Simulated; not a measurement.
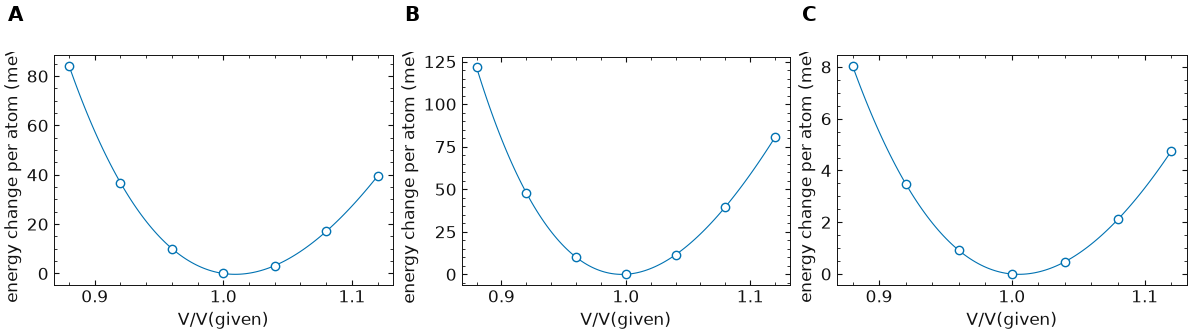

Each panel shows the energy change per atom against V/V(given) for one of these solids: Pd, Pm-3m (No. 221), 17.9 Å³/atom; Rb, Fd-3m (No. 227), 140.4 Å³/atom; Sn, P6/mmm (No. 191), 27.9 Å³/atom.

Method: plane-wave DFT, scalar-relativistic PAW made under PBE with cores redone for the functional, no dispersion; the given relaxed cell is scaled uniformly, energy at zero smearing counts from the unscaled cell, pressure at the given Fermi-Dirac smearing is positive in compression. Level: PBE, no spin polarisation.

### Match the panels to the solids.

A is Sn (energy change per atom from 0.00 meV to 84.24 meV, V0 28.12 Å³/atom, B0 45.7 GPa); B is Pd (energy change per atom from 0 meV to 122 meV, V0 17.84 Å³/atom, B0 122 GPa); C is Rb (energy change per atom from 0.00 meV to 8.05 meV, V0 141.2 Å³/atom, B0 0.972 GPa).

Run times: 21 timed runs behind this (PBE equation of state) took 2.3 to 14 s of wall time each (median 6.3 s), on one thread of Intel Xeon Platinum 8259CL (Skylake/Cascade Lake). The hosts were shared, so the times are rough. The program was a development build.
